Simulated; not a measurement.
## Au(111) / 1 layer Ag(111) / Au(111): resistance against film thickness

Wanted: interface resistance and thickness dependence for Au(111) / 1 layer Ag(111) / Au(111).

Calculated with an electronic-structure code; plane-wave DFT, PBEsol, PAW files; ballistic transport by layer matching (Landauer), zero bias; PAW set soft_1.

### Step 1. The structure

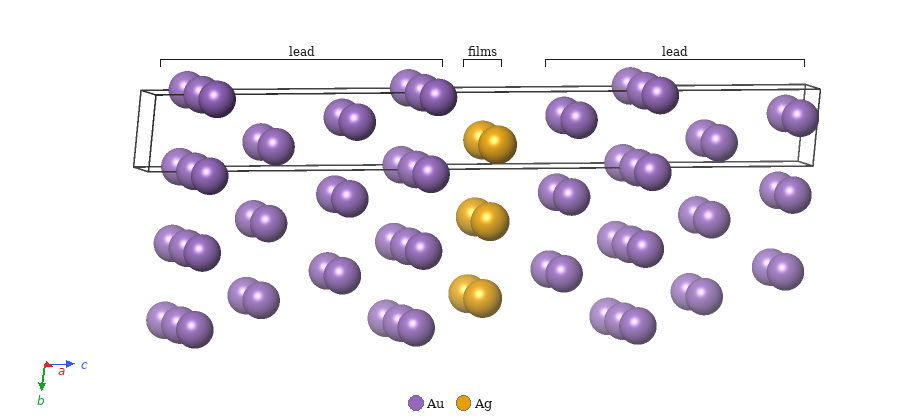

The starting structure, seen from the side, with the c axis across the page (gold purple, silver orange). 2×3×1 cells are drawn. Some periodic images of atoms are drawn too.

The cell holds 9 atoms: 8 Au and 1 Ag. Its edges and angles: a = 2.884 Å, b = 2.884 Å, c = 21.205 Å, α = 90.0°, β = 90.0°, γ = 120.0°. It derives from Au and Ag. Regions: lead, 8 atoms (8 Au); films, 1 atom (1 Ag). The structure is stacked along c, and the current runs across the ab planes.

### Step 2. With 1 layer

The film is laid into the lead at the lead's in-plane lattice, and the cell closes on the lead's own image. The mesh across the current, 30×30, is finer than the density's, because channels open and close sharply across the zone. Energies from -1 to 1 eV in steps of 0.036 eV cover the slope of the Fermi function at 300 K, so the program can form a conductance.

input.yaml reads:

```yaml
crystal:
  lattice:
    - [2.8837582304, 0.0, 0.0]
    - [-1.4418791152, 2.4974078859, 0.0]
    - [0.0, 0.0, 21.2050052816]
  atoms:
    - { symbol: Au, position: [0.0, 0.0, 0.0555194093] }
    - { symbol: Au, position: [0.3333333333, 0.6666666667, 0.1665582279] }
    - { symbol: Au, position: [0.6666666667, 0.3333333333, 0.2775970466] }
    - { symbol: Au, position: [0.0, 0.0, 0.3886358652] }
    - { symbol: Ag, position: [0.3333333333, 0.6666666667, 0.5] }
    - { symbol: Au, position: [0.6666666667, 0.3333333333, 0.6113641348] }
    - { symbol: Au, position: [0.0, 0.0, 0.7224029534] }
    - { symbol: Au, position: [0.3333333333, 0.6666666667, 0.8334417721] }
    - { symbol: Au, position: [0.6666666667, 0.3333333333, 0.9444805907] }
kpoints:
  mp_grid: { grid: [15, 15, 2] }
hamiltonian:
  xc: pbesol
  pseudopotentials: { kind: paw, paw: { folder: soft_1 }, xc_functional: pbe }
scf:
  occupations: { method: fermi_dirac, width: 0.1 }
output:
  transmission: { leads: [[0, 1]], kmesh: [30, 30], e_range: [-1.0, 1.0], de: 0.036 }
  write_potential: true
  write_density: true
  volumetric_format: npy
  elf: true
```

On the command line:

```sh
$ dft run input.yaml --threads 4 --pin off --max-ram 8192MiB --backend cpu --events-out ev --progress --plain --runs-dir out
```

Numbers of over 12 decimals in the logs are rounded to 6 here.

The program printed:

```text
Engine: dft, x86_64-unknown-linux-gnu
Pseudopotentials: kind: paw
Pseudopotential: Au, paw, valence charge 19, recommended cutoff 420 eV (normal), soft_1/Au.paw
Pseudopotential: Ag, paw, valence charge 19, recommended cutoff 420 eV (normal), soft_1/Ag.paw
Functional definition: PBEsol
  exchange = pbesol_x
  correlation = pbesol_c
Crystal: 9 atoms, lattice volume = 152.717 Å³
Basis set: ecut = 420 eV, 2987 PW (Γ)
Bands: 103, of which v1, the nominal top of the filled ones, is band 86 counted from 1 (85 counted from 0)
Symmetry: 12 space group operations
Space group: P-3m1 (ITA 164), of the structure as read, at distance tolerance 5.3e-5 Å
k-points: 54 of 450
Non-local potential: Au, projectors of the file, l = 0: 3, l = 1: 2, l = 2: 2, l = 3: 1
Non-local potential: Ag, projectors of the file, l = 0: 3, l = 1: 2, l = 2: 2, l = 3: 1
PAW form: soft (Blöchl's): semilocal exchange-correlation on the pseudo side does not see the compensation charge
PAW frozen core: Au, regenerated for the run's functional, and the local potential with it (the file was generated under x = pbe(κ = 0.804, μ = 0.219515), c = pbe(β = 0.066725))
PAW frozen core: Ag, regenerated for the run's functional, and the local potential with it (the file was generated under x = pbe(κ = 0.804, μ = 0.219515), c = pbe(β = 0.066725))
PAW one-centre angular grid: Au, 590 points (default); XC on 64 Gauss nodes
PAW one-centre angular grid: Ag, 590 points (default); XC on 64 Gauss nodes
Initial density: superposition of atomic densities (chi_scale 0.1, normalization cell, long waves of neutral atoms (reshape's long-wave potential 8.85 eV rms, cloud 2.81 Å wide))
Initial wavefunctions: pseudopotential atomic-orbital guess
Functional: x = pbesol(κ = 0.804, μ = 0.123457), c = pbesol(β = 0.046)
SCF iter   1: F=—  HF=-111601.390795 eV  |F-HF|=—  |Δ(HF+E_count)|=         —  Δρ=1.07e-1  dr2=6.04e1  ethr=3.10e-3  ⟨swp⟩=5.4  Hψ=17710  notcnv=0  defer=170
preconditioner: auto → Kerker (q_TF=auto, 2.780 Å⁻¹)  [metal: Δε(μ)=0.010 eV  Ē_g=10.564 eV  σ=0.100 eV  W_gap=0.02  n_scr=60 (ndim 8)  ℏωp=29.9 eV  f_vac=0.000  D(μ)=3.54/eV (n_scr^D=12)]
SCF iter   2: F=—  HF=-111596.299481 eV  |F-HF|=—  |Δ(HF+E_count)|=    5.09e0  Δρ=5.43e-2  dr2=2.67e1  ethr=3.10e-3  ⟨swp⟩=2.3  Hψ=9674  notcnv=0  defer=378
SCF iter   3: F=—  HF=-111593.595981 eV  |F-HF|=—  |Δ(HF+E_count)|=    2.70e0  Δρ=1.29e-2  dr2=4.61e0  ethr=3.10e-3  ⟨swp⟩=2.9  Hψ=9244  notcnv=0  defer=386
SCF iter   4: F=—  HF=-111593.230522 eV  |F-HF|=—  |Δ(HF+E_count)|=   3.65e-1  Δρ=6.55e-3  dr2=4.60e-1  ethr=2.70e-3  ⟨swp⟩=1.7  Hψ=6529  notcnv=0  defer=396
SCF iter   5: F=—  HF=-111593.180026 eV  |F-HF|=—  |Δ(HF+E_count)|=   5.05e-2  Δρ=3.08e-3  dr2=8.70e-2  ethr=2.69e-4  ⟨swp⟩=1.9  Hψ=7710  notcnv=0  defer=417
SCF iter   6: F=—  HF=-111593.172885 eV  |F-HF|=—  |Δ(HF+E_count)|=   7.14e-3  Δρ=9.37e-4  dr2=9.01e-3  ethr=5.09e-5  ⟨swp⟩=1.2  Hψ=5437  notcnv=0  defer=416
SCF iter   7: F=—  HF=-111593.172138 eV  |F-HF|=—  |Δ(HF+E_count)|=   7.47e-4  Δρ=3.49e-4  dr2=1.18e-3  ethr=5.27e-6  ⟨swp⟩=1.0  Hψ=5394  notcnv=0  defer=416
SCF iter   8: F=—  HF=-111593.171928 eV  |F-HF|=—  |Δ(HF+E_count)|=   2.10e-4  Δρ=1.14e-4  dr2=9.77e-5  ethr=6.90e-7  ⟨swp⟩=2.0  Hψ=5785  notcnv=0  defer=416
SCF iter   9: F=—  HF=-111593.171904 eV  |F-HF|=—  |Δ(HF+E_count)|=   2.44e-5  Δρ=3.87e-5  dr2=1.38e-5  ethr=5.71e-8  ⟨swp⟩=1.6  Hψ=5829  notcnv=0  defer=416
SCF iter  10: F=—  HF=-111593.171903 eV  |F-HF|=—  |Δ(HF+E_count)|=   9.72e-7  Δρ=1.41e-5  dr2=9.34e-7  ethr=8.09e-9  ⟨swp⟩=1.1  Hψ=5151  notcnv=0  defer=416
SCF iter  11: F=—  HF=-111593.171903 eV  |F-HF|=—  |Δ(HF+E_count)|=   1.28e-7  Δρ=5.89e-6  dr2=2.63e-7  ethr=5.46e-10  ⟨swp⟩=2.6  Hψ=8943  notcnv=0  defer=416
SCF iter  12: F=-111593.171903 eV  HF=-111593.171903 eV  |F-HF|=3.57e-8  |Δ(HF+E_count)|=   3.33e-8  Δρ=2.18e-6  dr2=3.87e-8  ethr=5.85e-11  ⟨swp⟩=10.4  Hψ=20210  notcnv=0
SCF 1 converged in 12 iterations: F = -111593.171903 eV  dr2 = 3.87e-8
  greatest PAW one-centre occupation: 1.001 electrons in one spin orbital (limit 2), on the Ag atom at site 4 (counted from 0), in its partial waves of l = 0
transmission: 319 of 3185 steps passed
transmission: 638 of 3185 steps passed
[...]
transmission: 3185 of 3185 steps passed
SCF converged after 12 iterations
Free energy (F): -111593.171903 eV
Harris-Foulkes:  -111593.171903 eV  (|F-HF|=3.57e-8)
Internal energy: -111593.091291 eV  (E = F + TS)
E sigma→0 (E₀):  -111593.131597 eV
Entropy (-TS):   -0.080612 eV (-8.957 meV/atom)
Fermi energy:    20.166941 eV
--- Per-component energies (eV) ---
  E_band       = -1917.172633
  E_kinetic    = 5089.731908
  E_local      = -15637.953227  (includes V_loc(G=0)·N_el)
  E_nonlocal   = 846.496271
  E_hartree    = 6878.969111
  E_xc         = -1870.524337
  E_vxc        = -2288.834012  (∫ρ·V_xc dr)
  E_paw        = -80610.442524  (= ΣΔE_a)
  E_vpaw       = -3684.560138  (= ΣTr[D̂ρ^β])
  E_aug_tail   = 0.013771  (compensation charges beyond the density's cutoff)
  E_ewald      = -26292.181219
  E_core_change = 2.798956  (= ΣΔE_core)
  E_smearing   = -0.080612  (= −TS)
  E_closure    = -0.000000  (closes the sum)
  Σ components = -111593.171903   (vs F -111593.171903, Δ=0.00e0)
--- Band table (eV; the first three rows and the last of 54) ---
  k-point 0: bands = [... 82 lower, 17.5940, 17.5940, 17.9789, 17.9789, 18.1048, 18.1048, 18.4337, 18.5050, ... 13 higher]
  k-point 1: bands = [... 82 lower, 17.2822, 17.7359, 17.7359, 17.8924, 17.8924, 18.1310, 18.1310, 19.1288, ... 13 higher]
  k-point 2: bands = [... 82 lower, 17.3649, 17.6572, 17.7055, 17.9359, 18.0165, 18.1325, 19.2432, 19.3181, ... 13 higher]
  k-point 53: bands = [... 82 lower, 22.5875, 22.6544, 22.6544, 22.6668, 23.0101, 23.3581, 23.3581, 24.1381, ... 13 higher]
--- Transmission ---
  basis      : 61 plane waves across, 35 finite elements along
  points     : 91, standing for a mesh of 30 x 30
  filling    : by the input's occupations and mesh, since the crystals that have channels conduct as metals do. If one of these is a semiconductor, that mesh has misplaced its level
  energies   : 56 from -1.000000 to 0.980000 eV about the Fermi level, 0.036000 eV apart; the leads are filled to 0.000000 eV, and channels, transmission and decay are at 0.008000 eV
  crystal 0  : Au1, at the sites [0, 1], period 2.3546 Å, over 18.84 Å; its Hamiltonian steps by up to 3.3 meV
    offset         : up to 0.0000 Å between an atom of the period and one for which it stands
    filled         : 29.9 meV over the level at which it is neutral
    channels       : 7.966667e-1 a spin
    conductance    : 8.5491e14 S/m² at 300 K; may be off by some 0.0 % by where its bands' edges are placed, 4.2 % from the k-mesh, 0.2 % from the distance to neutral
    slowest decay  : 0.0873 /Å at (0.0667, 0.0000)
  junction   : crystal 0 to crystal 0, 0.70 to 19.55 Å
    transmission   : 7.450891e-1 a spin
    conductance    : 7.9912e14 S/m² at 300 K (7.4848e14 on every other point, 7.9905e14 on every other energy)
    error estimate : 0.0 % from the energy spacing and 0.0 % from band edges of the leads and from resonances (wavevectors taken as independent; lower de), 4.4 % from the k-mesh, 0.1 % from the steps of its leads' Hamiltonians or their offsets (lay more layers), 0.2 % from the distance to neutral
    resistance     : 8.1671e-5 Ω µm² beyond half of each lead's own
```

The job ended after 69 s (4 threads of Intel Xeon Platinum 8375C at 2.90GHz (Ice Lake), shared host; peak memory 0.97 GiB).

In the SCF lines HF is the Harris–Foulkes energy and dr2 the Hartree energy of the density residual, in eV; the loop may stop once dr2 is under the threshold and the program's other checks hold. Hψ counts applications of the Hamiltonian.

Numbers from this step:

```yaml
free_energy: -111593.1719 eV
energy_at_zero_smearing: -111593.1316 eV
fermi_energy: 20.17 eV
cell_area: 7.202 Å²
step_of_the_lead_s_potential: 3.3 meV
ballistic_conductance_of_the_lead: 8.55e14 S/m²
estimated_errors_of_the_lead_s_conductance: 0, 4.2, 0.2 % (band edges, k-mesh, distance from neutral)
lead_conductance_per_cell: 0.7946 G₀
conductance_of_the_junction: 7.99e14 S/m²
junction_conductance_per_cell: 0.7428 G₀
estimated_errors_of_the_junction_s_conductance: 0, 0, 4.4, 0.1, 0.2 % (energy step, band edges, k-mesh, leads' steps, distance from neutral)
area_resistance_that_the_stack_adds_contact_term_taken_off_spin_by_spin: 0.08167 fΩ m²
```

Per spin. Table of transmission, zone mean by energy, zero at the Fermi level:

| energy (eV) | transmission, zone mean |
| --- | --- |
| -1.000 | 0.607 |
| -0.892 | 0.632 |
| -0.784 | 0.648 |
| -0.640 | 0.670 |
| -0.532 | 0.683 |
| -0.424 | 0.697 |
| -0.316 | 0.730 |
| -0.172 | 0.731 |
| -0.064 | 0.733 |
| 0.008 | 0.745 |
| 0.044 | 0.745 |
| 0.152 | 0.742 |
| 0.260 | 0.793 |
| 0.296 | 0.786 |
| 0.404 | 0.788 |
| 0.512 | 0.789 |
| 0.620 | 0.788 |
| 0.764 | 0.802 |
| 0.872 | 0.831 |
| 0.980 | 0.827 |

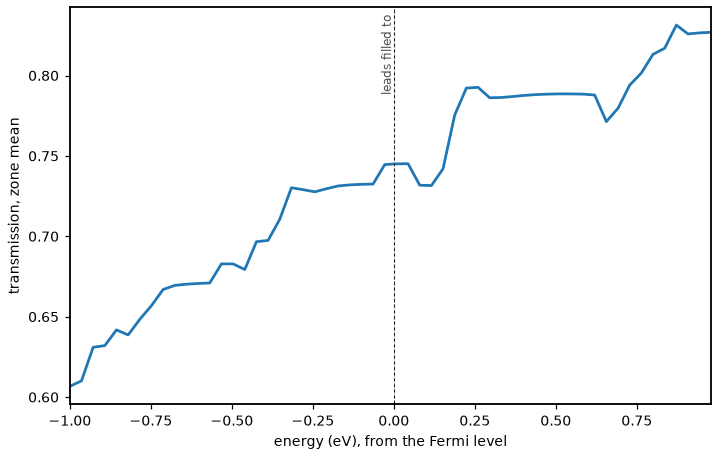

Transmission, zone mean against energy.

Per spin. The open channels, zone mean, lead by energy, zero at the Fermi level:

| energy (eV) | open channels, zone mean, lead |
| --- | --- |
| -1.000 | 0.657 |
| -0.784 | 0.703 |
| -0.604 | 0.723 |
| -0.388 | 0.75 |
| -0.208 | 0.783 |
| 0.008 | 0.797 |
| 0.188 | 0.83 |
| 0.404 | 0.837 |
| 0.584 | 0.837 |
| 0.800 | 0.863 |

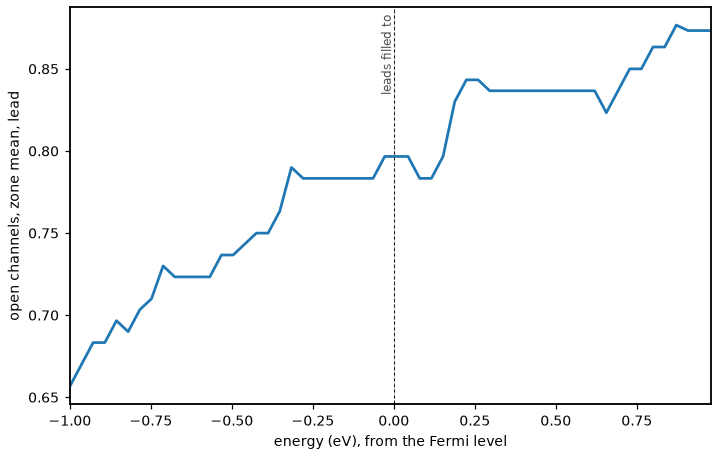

Open channels, zone mean, lead, plotted against energy.

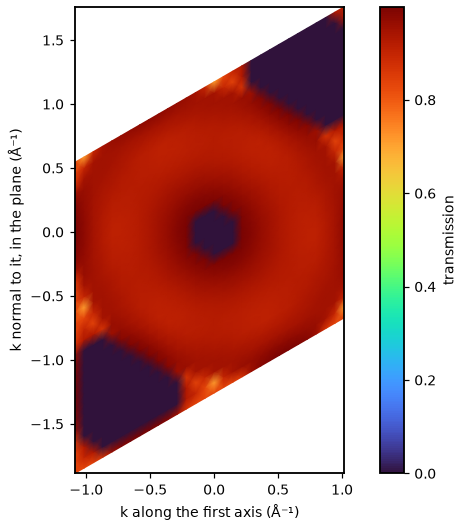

Transmission over k1 and k2. At 0.0080 eV from the Fermi level.

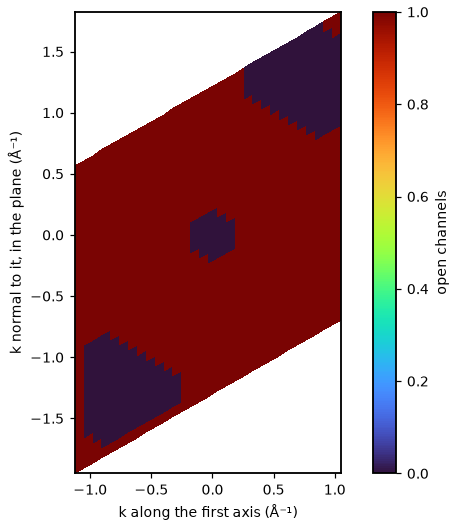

Open channels over k1 and k2. At 0.0080 eV from the Fermi level.

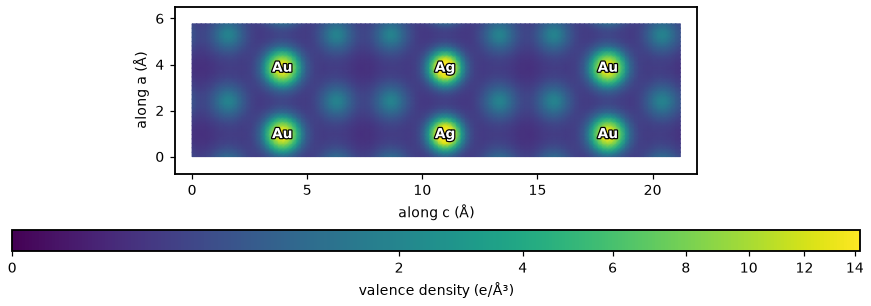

Valence density in the ca plane at fractional y = 0.667, with atoms of Au and Ag within 0.2 Å of it. It is the smooth field of the valence electrons, not physical close to the nuclei. The colour scale is stretched toward low values.

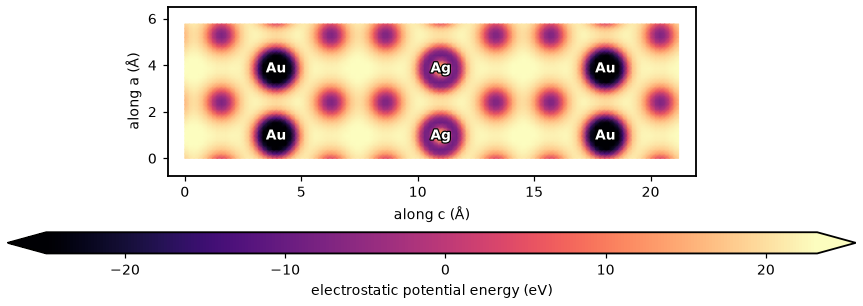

Electrostatic potential energy in the ca plane at fractional y = 0.667, with atoms of Au and Ag within 0.2 Å of it. With pseudopotentials it is smooth inside the atoms' cores, unlike the true potential.

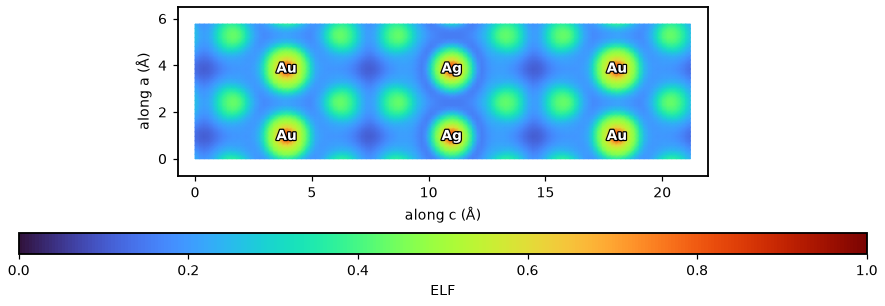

ELF in the ca plane at fractional y = 0.667, with atoms of Au and Ag within 0.2 Å of it. It is the smooth field of the valence electrons, not physical close to the nuclei.

The lead's potential steps by 3.3 meV from period to period, small in itself. The program estimates the junction's conductance to 4.4 % from the k-mesh, 0.2 % from the leads' distance from neutral and 0.1 % from their steps.

By hand: 1/G − 1/G_lead = 1/0.7991 − 1/0.8549 = 0.0817 fΩ m² with G in 10¹⁵ S/m².

### Step 3. With 3 layers, k-mesh 15×15×1, film layers 3

The stack now holds 3 film layers; the k-mesh follows the cell, and the energies span -0.27 to 0.27 eV.

System of this step: Au(111) / 3 layers Ag(111) / Au(111). The cell holds 12 atoms: 9 Au and 3 Ag. Cell: a = 2.884 Å, b = 2.884 Å, c = 28.296 Å, α = 90.0°, β = 90.0°, γ = 120.0°. It derives from Au and Ag. Regions: lead, 9 atoms (9 Au); films, 3 atoms (3 Ag). The structure is stacked along c, and the current runs across the ab planes.

input.yaml reads:

```yaml
crystal:
  lattice:
    - [2.8837582304, 0.0, 0.0]
    - [-1.4418791152, 2.4974078859, 0.0]
    - [0.0, 0.0, 28.2963348151]
  atoms:
    - { symbol: Au, position: [0.0, 0.0, 0.0416057194] }
    - { symbol: Au, position: [0.3333333333, 0.6666666667, 0.1248171583] }
    - { symbol: Au, position: [0.6666666667, 0.3333333333, 0.2080285972] }
    - { symbol: Au, position: [0.0, 0.0, 0.2912400361] }
    - { symbol: Ag, position: [0.3333333333, 0.6666666667, 0.3746952639] }
    - { symbol: Ag, position: [0.6666666667, 0.3333333333, 0.4583942806] }
    - { symbol: Ag, position: [0.0, 0.0, 0.5420932972] }
    - { symbol: Au, position: [0.3333333333, 0.6666666667, 0.625548525] }
    - { symbol: Au, position: [0.6666666667, 0.3333333333, 0.7087599639] }
    - { symbol: Au, position: [0.0, 0.0, 0.7919714028] }
    - { symbol: Au, position: [0.3333333333, 0.6666666667, 0.8751828417] }
    - { symbol: Au, position: [0.6666666667, 0.3333333333, 0.9583942806] }
kpoints:
  mp_grid: { grid: [15, 15, 1] }
hamiltonian:
  xc: pbesol
  pseudopotentials: { kind: paw, paw: { folder: soft_1 }, xc_functional: pbe }
scf:
  occupations: { method: fermi_dirac, width: 0.1 }
output:
  transmission:
    leads: [[0, 1]]
    kmesh: [30, 30]
    e_range: [-0.27, 0.27]
    de: 0.036
  write_potential: true
  write_density: true
  volumetric_format: npy
```

The program printed:

```text
[...]
Crystal: 12 atoms, lattice volume = 203.788 Å³
Basis set: ecut = 420 eV, 3971 PW (Γ)
Bands: 137, of which v1, the nominal top of the filled ones, is band 114 counted from 1 (113 counted from 0)
Symmetry: 12 space group operations
[...]
k-points: 27 of 225
[...]
--- Transmission ---
  basis      : 61 plane waves across, 40 finite elements along
  points     : 91, standing for a mesh of 30 x 30
[...]
filled         : 59.7 meV over the level at which it is neutral
    channels       : 7.966667e-1 a spin
[...]
slowest decay  : 0.0917 /Å at (0.0667, 0.0000)
  junction   : crystal 0 to crystal 0, -0.70 to 25.24 Å
    transmission   : 7.492474e-1 a spin
[...]
resistance     : 7.6047e-5 Ω µm² beyond half of each lead's own
[key lines of the parts left out:]
SCF converged after 13 iterations
Free energy (F): -139646.627209 eV
Fermi energy:    19.718172 eV
```

It took 33 s on 4 threads; peak memory 1.1 GiB.

Numbers from this step:

| Quantity | Value |
| --- | --- |
| free energy | -139646.6272 eV |
| energy at zero smearing | -139646.5732 eV |
| Fermi energy | 19.72 eV |
| step of the lead's potential | 0.3 meV |
| ballistic conductance of the lead | 8.54e14 S/m² |
| estimated errors of the lead's conductance | 0, 4.1, 0.1 % (band edges, k-mesh, distance from neutral) |
| lead conductance per cell | 0.7940 G₀ |
| conductance of the junction | 8.02e14 S/m² |
| junction conductance per cell | 0.7455 G₀ |
| estimated errors of the junction's conductance | 0, 0, 4.3, 0, 0.3 % (energy step, band edges, k-mesh, leads' steps, distance from neutral) |
| area resistance that the stack adds (contact term taken off, spin by spin) | 0.07605 fΩ m² |

Per spin. Transmission, zone mean against energy, zero at the Fermi level:

| energy (eV) | transmission, zone mean |
| --- | --- |
| -0.270 | 0.730 |
| -0.234 | 0.731 |
| -0.198 | 0.732 |
| -0.162 | 0.733 |
| -0.126 | 0.735 |
| -0.090 | 0.737 |
| -0.054 | 0.746 |
| -0.018 | 0.748 |
| 0.018 | 0.749 |
| 0.054 | 0.737 |
| 0.090 | 0.738 |
| 0.126 | 0.751 |
| 0.162 | 0.773 |
| 0.198 | 0.796 |
| 0.234 | 0.798 |
| 0.270 | 0.793 |

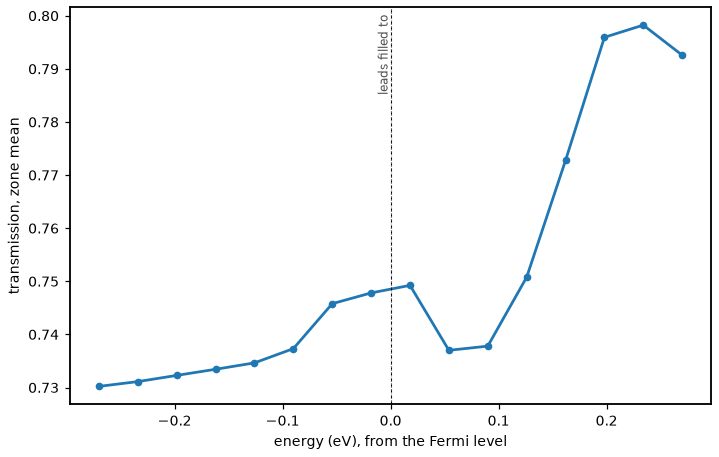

Transmission, zone mean against energy.

The conductance of the junction is 8.0e14 S/m², 0.37 % over the 8.0e14 S/m² of the last finished run, within the error estimates, leads' steps apart, of 4.4 and 4.3 %.

(Part 1 of 2 ends here.)

[Logs are printed without paths, hosts, clocks, repeated set-up lines and the standing remarks that a program may print on its own settings, such as how far it seeks lower states.]

[Hosts, paths, dates, database ids (printed as entryN), source tags and the programs' standing remarks are cut or masked in the printed files.]
